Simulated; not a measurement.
## SiO$_{2}$: single-point calculation

- system: SiO$_{2}$ (slab, 12 atoms in the cell)
- method: DFT, LDA, PAW, plane waves, scalar-relativistic, no spin polarisation

The structure is a generated slab. It belongs to a series of runs on one base structure; here: switch to direct minimisation after 20 iterations. Figures and captions count atoms from 1; the log counts them from 0 in places.

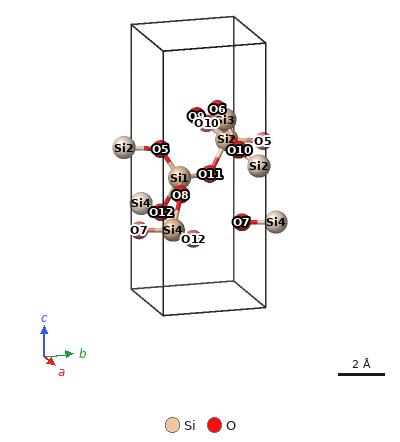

Fig. 1: The input geometry (ball-and-stick view of the cell of the calculation, with the vacuum cut short, seen slightly off an axis; neighbours outside the cell are drawn fainter; atoms are numbered from 1 in the order of the input). An atom can appear more than once, as a periodic image. Near neighbours in the periodic cell (some may lie outside the picture): Si has 4 O at 1.50 to 2.00 Å; Si has 3 O at 1.50 to 1.84 Å; O has 2 Si at 1.50 to 2.00 Å; O has 1 Si at 1.50 Å.

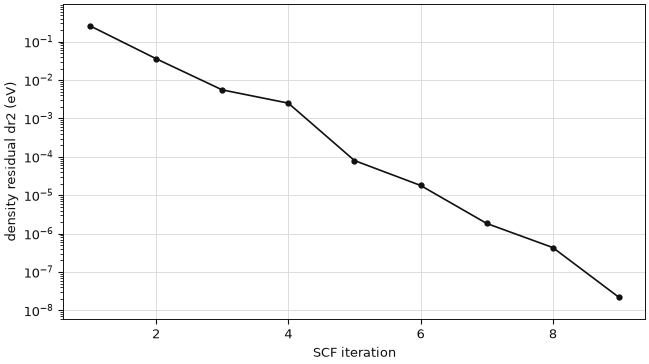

Fig. 2: Convergence of the self-consistent field: density residual dr2 against the SCF iteration. The residual falls at every step.

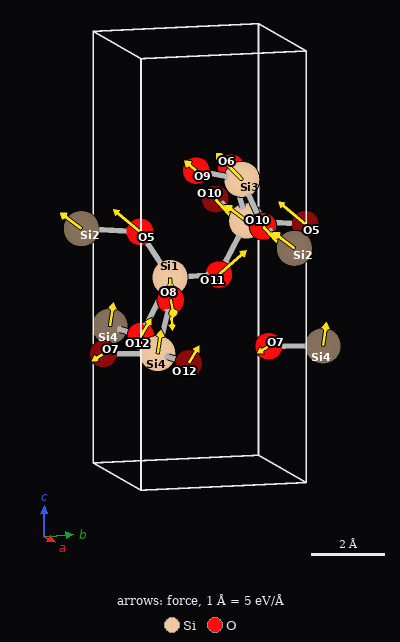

Fig. 3: Forces on the atoms as yellow arrows (ball-and-stick view of the cell of the calculation, with the vacuum cut short, seen slightly off an axis; neighbours outside the cell are drawn fainter; atoms are numbered from 1 in the order of the input). The largest act on Si1 (7.62 eV/Å); O10 (7.60 eV/Å); Si3 (7.08 eV/Å); O11 (5.87 eV/Å), among others. The geometry is not a stationary point of this energy.

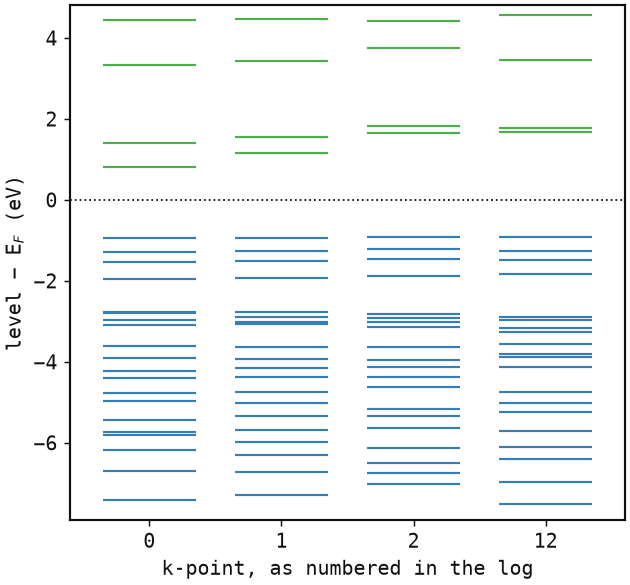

Fig. 4: Kohn–Sham levels near the Fermi level (dotted) at the few k-points that the log prints; levels within 0.02 eV of each other stand side by side. Among these points the highest filled and lowest empty levels are 1.72 eV apart; the gap on the full mesh, 1.65 eV, has an edge at a point that isn't printed.

These pictures come from the run below.

Input
```yaml
crystal:
  lattice:
    - [4.888102, 0.0, 0.0]
    - [-0.054847, 4.728038, 0.0]
    - [0.0, 0.0, 18.772739]
  atoms:
    - { symbol: Si, position: [0.346979, 0.364302, 0.132667] }
    - { symbol: Si, position: [0.167743, 0.879622, 0.203327] }
    - { symbol: Si, position: [0.68434, 0.700829, 0.287922] }
    - { symbol: Si, position: [0.871875, 0.138531, 0.043896] }
    - { symbol: O, position: [0.241933, 0.213387, 0.19788] }
    - { symbol: O, position: [0.33212, 0.738409, 0.290347] }
    - { symbol: O, position: [0.770721, 0.838476, 0.042633] }
    - { symbol: O, position: [0.641608, 0.283591, 0.112223] }
    - { symbol: O, position: [0.757589, 0.403975, 0.307221] }
    - { symbol: O, position: [0.85216, 0.780695, 0.224203] }
    - { symbol: O, position: [0.275222, 0.680447, 0.1305] }
    - { symbol: O, position: [0.179369, 0.237006, 0.040636] }
hamiltonian:
  xc: lda
  pseudopotentials: { kind: paw }
basis:
  ecutwfc: 420
kpoints:
  mp_grid: { grid: [5, 5, 1] }
scf:
  occupations: { method: fermi_dirac, width: 0.02 }
  lower_state_search: "off"
  max_iter: 80
  convergence: { dm_fallback: { after: 20 } }
output:
  forces: true
  stress: false
```

Launch command:
```bash
dft run input.yaml --threads 2 --pin off --max-ram 5120MiB --backend cpu --events-out ev --progress --plain --runs-dir out
```

The program's output
```
Engine: dft, aarch64-unknown-linux-gnu
Pseudopotentials: kind: paw
Pseudopotential: Si, paw, valence charge 4, recommended cutoff 420 eV (normal), Si.paw
Pseudopotential: O, paw, valence charge 6, recommended cutoff 420 eV (normal), O.paw
Functional definition: SPW92
  exchange = slater_x
  correlation = pw_c
Crystal: 12 atoms, lattice volume = 433.859 Å³
Basis set: ecut = 420 eV, 8471 PW (Γ)
Bands: 44, of which v1, the nominal top of the filled ones, is band 32 counted from 1 (31 counted from 0)
Symmetry: 1 space group operations
Space group: P1 (ITA 1), of the structure as read, at distance tolerance 7.6e-5 Å
k-points: 13 of 25 (time reversal used)
Non-local potential: Si, projectors of the file, l = 0: 2, l = 1: 2, l = 2: 2
Non-local potential: O, projectors of the file, l = 0: 2, l = 1: 2, l = 2: 1
PAW form: soft (Blöchl's): semilocal exchange-correlation on the pseudo side does not see the compensation charge
PAW frozen core: Si, regenerated for the run's functional, and the local potential with it (the file was generated under x = pbe(κ = 0.804, μ = 0.2195149727645171), c = pbe(β = 0.06672455060314922))
PAW frozen core: O, regenerated for the run's functional, and the local potential with it (the file was generated under x = pbe(κ = 0.804, μ = 0.2195149727645171), c = pbe(β = 0.06672455060314922))
PAW one-centre angular grid: Si, 110 points (default); XC on 64 Gauss nodes
PAW one-centre angular grid: O, 110 points (default); XC on 64 Gauss nodes
Initial density: superposition of atomic densities (neutral atoms: chi_scale 0, normalization atom), corrected by the library's trained network
Initial wavefunctions: pseudopotential atomic-orbital guess
Functional: x = slater, c = lda
SCF iter   1: F=—  HF=-6878.238833 eV  |F-HF|=—  |Δ(HF+E_count)|=         —  Δρ=8.05e-3  dr2=2.60e-1  ethr=1.77e-3  ⟨swp⟩=9.2  Hψ=3311  notcnv=0  defer=13
preconditioner: auto → Resta (q_TF=auto, 1.983 Å⁻¹)  ε∞=2.1  [insulator: Δε(μ)=1.697 eV  Ē_g=13.723 eV  σ=0.020 eV  W_gap=1.00  n_scr=66 (ndim 8)  ℏωp=14.3 eV  f_vac=0.602  D(μ)=0.00/eV (n_scr^D=0)  ε∞_Penn≈2.1  vacuum switching on, ρ_ref=1.4e-2 e/Å³]
SCF iter   2: F=—  HF=-6878.183023 eV  |F-HF|=—  |Δ(HF+E_count)|=   5.58e-2  Δρ=3.55e-3  dr2=3.61e-2  ethr=4.06e-4  ⟨swp⟩=2.3  Hψ=1050  notcnv=0  defer=100
SCF iter   3: F=—  HF=-6878.175694 eV  |F-HF|=—  |Δ(HF+E_count)|=   7.33e-3  Δρ=1.34e-3  dr2=5.56e-3  ethr=5.64e-5  ⟨swp⟩=2.2  Hψ=869  notcnv=0  defer=22
automatic band count: iteration 3 solves 38 bands in place of 44: the levels show a gap, and the empty bands left out lie too high to hold charge; the band table lists the bands solved (type scf.n_extra_bands for more)
SCF iter   4: F=—  HF=-6878.175492 eV  |F-HF|=—  |Δ(HF+E_count)|=   2.02e-4  Δρ=8.00e-4  dr2=2.51e-3  ethr=8.68e-6  ⟨swp⟩=2.0  Hψ=866  notcnv=0  defer=22
SCF iter   5: F=—  HF=-6878.175095 eV  |F-HF|=—  |Δ(HF+E_count)|=   3.98e-4  Δρ=1.45e-4  dr2=8.02e-5  ethr=3.92e-6  ⟨swp⟩=2.0  Hψ=817  notcnv=0  defer=22
SCF iter   6: F=—  HF=-6878.175089 eV  |F-HF|=—  |Δ(HF+E_count)|=   5.41e-6  Δρ=7.08e-5  dr2=1.80e-5  ethr=1.25e-7  ⟨swp⟩=2.0  Hψ=732  notcnv=0  defer=22
SCF iter   7: F=—  HF=-6878.175089 eV  |F-HF|=—  |Δ(HF+E_count)|=   4.03e-7  Δρ=2.70e-5  dr2=1.84e-6  ethr=2.82e-8  ⟨swp⟩=2.0  Hψ=750  notcnv=0  defer=22
SCF iter   8: F=—  HF=-6878.175090 eV  |F-HF|=—  |Δ(HF+E_count)|=   5.85e-7  Δρ=1.12e-5  dr2=4.33e-7  ethr=2.87e-9  ⟨swp⟩=2.0  Hψ=756  notcnv=0  defer=22
SCF iter   9: F=-6878.175090 eV  HF=-6878.175090 eV  |F-HF|=2.43e-9  |Δ(HF+E_count)|=   3.11e-8  Δρ=2.57e-6  dr2=2.19e-8  ethr=1.56e-10  ⟨swp⟩=11.0  Hψ=2578  notcnv=0
SCF 1 converged in 9 iterations: F = -6878.175090 eV  dr2 = 2.19e-8
  greatest PAW one-centre occupation: 0.873 electrons in one spin orbital (limit 2), on the O atom at site 6 (counted from 0), in its partial waves of l = 0
SCF converged after 9 iterations
Free energy (F): -6878.175090 eV
Harris-Foulkes:  -6878.175090 eV  (|F-HF|=2.43e-9)
Internal energy: -6878.175090 eV  (E = F + TS)
E sigma→0 (E₀):  -6878.175090 eV
Fermi energy:    -2.501571 eV
--- Per-component energies (eV) ---
  E_band       = -708.649742
  E_kinetic    = 1575.559485
  E_local      = -25855.775537  (includes V_loc(G=0)·N_el)
  E_nonlocal   = 503.922724
  E_hartree    = 12154.609155
  E_xc         = -796.140868
  E_vxc        = -930.528740  (∫ρ·V_xc dr)
  E_paw        = -3126.028693  (= ΣΔE_a)
  E_vpaw       = -311.068595  (= ΣTr[D̂ρ^β])
  E_aug_tail   = 0.020283  (compensation charges beyond the density's cutoff)
  E_ewald      = 8664.545668
  E_core_change = 1.112695  (= ΣΔE_core)
  E_smearing   = -0.000000  (= −TS)
  E_closure    = 0.000000  (closes the sum)
  Σ components = -6878.175090   (vs F -6878.175090, Δ=0.00e0)
--- Forces (eV/Å), atoms counted from 1 ---
  atom   1  Si     1.09057858     0.05514939    -7.54506634
  atom   2  Si     1.05860242    -3.56155556     2.71208594
  atom   3  Si    -6.03753436    -2.17468440     2.98687078
  atom   4  Si    -1.87173402     1.06427134     3.23539366
  atom   5  O     -2.32610894    -3.46126614     3.13886630
  atom   6  O      1.39735041     2.30639164    -3.97437094
  atom   7  O     -0.46566783    -1.81967318    -1.18197246
  atom   8  O      3.68084273    -0.50031442    -1.92101402
  atom   9  O      0.63868780    -2.10351802     1.75607158
  atom  10  O      3.96698734     4.01810407    -5.08671825
  atom  11  O     -1.70244551     4.67536892     3.11497179
  atom  12  O      0.57044320     1.50162142     2.76630763
  max |Σ_I F_I| component: 1.43e-3 eV/Å
--- Band table (eV; the first three rows and the last of 13) ---
  k-point 0: bands = ["-25.0157", "-23.8531", "-23.0763", "-22.1483", "-21.3553", "-20.9722", "-19.7575", "-19.3809", "-13.9411", "-12.1954", "-11.1742", "-10.8885", "-9.9278", "-9.2045", "-8.6843", "-8.2998", "-8.2336", "-7.9290", "-7.4610", "-7.2650", "-6.9038", "-6.7177", "-6.3987", "-6.1201", "-5.6004", "-5.4670", "-5.3054", "-5.2693", "-4.4475", "-4.0271", "-3.7779", "-3.4511", "-1.6931", "-1.0917", "0.8227", "1.9427", "2.6103", "3.2657"]
  k-point 1: bands = ["-24.9428", "-23.8948", "-23.1277", "-22.1542", "-21.3526", "-20.9718", "-19.7656", "-19.3855", "-13.8115", "-12.2552", "-11.3902", "-10.7311", "-9.7896", "-9.2261", "-8.7968", "-8.4854", "-8.1756", "-7.8444", "-7.5106", "-7.2526", "-6.8815", "-6.6515", "-6.4338", "-6.1373", "-5.5791", "-5.5090", "-5.3957", "-5.2761", "-4.4327", "-4.0031", "-3.7596", "-3.4431", "-1.3536", "-0.9389", "0.9421", "1.9712", "2.6752", "3.3596"]
  k-point 2: bands = ["-24.7952", "-23.9995", "-23.2058", "-22.1588", "-21.3485", "-20.9711", "-19.7794", "-19.3932", "-13.5507", "-12.4750", "-11.5088", "-10.6165", "-9.5158", "-9.2598", "-9.0048", "-8.6224", "-8.1416", "-7.8446", "-7.6717", "-7.1291", "-6.8870", "-6.6290", "-6.4578", "-6.1403", "-5.6405", "-5.5268", "-5.4201", "-5.3149", "-4.3937", "-3.9634", "-3.7112", "-3.4186", "-0.8411", "-0.6690", "1.2618", "1.9248", "2.7659", "3.2625"]
  k-point 12: bands = ["-24.9015", "-23.8477", "-23.1362", "-21.9682", "-21.6434", "-21.0928", "-19.7413", "-19.3766", "-13.7303", "-12.1758", "-11.2294", "-10.5422", "-10.0066", "-9.4765", "-8.9013", "-8.6026", "-8.2153", "-7.7541", "-7.5242", "-7.2513", "-6.6231", "-6.3814", "-6.3055", "-6.0540", "-5.7699", "-5.6706", "-5.4696", "-5.3927", "-4.3370", "-3.9849", "-3.7654", "-3.4115", "-0.8237", "-0.7319", "0.9594", "2.0663", "2.6320", "2.9913"]
```

Key numbers

| quantity | value |
| --- | --- |
| outcome | converged |
| electrons treated | 64 |
| free energy | −6878.1751 eV |
| Fermi energy | −2.502 eV |
| gap on the k-point mesh | 1.65 eV |
| largest force (length of the vector) | 7.624 eV/Å |
| hardware | 2 threads of Arm Neoverse V2, 24 GiB of memory available, shared host |
| wall time | 16 s (CPU time 31 s) |
| peak memory | 0.61 GiB |
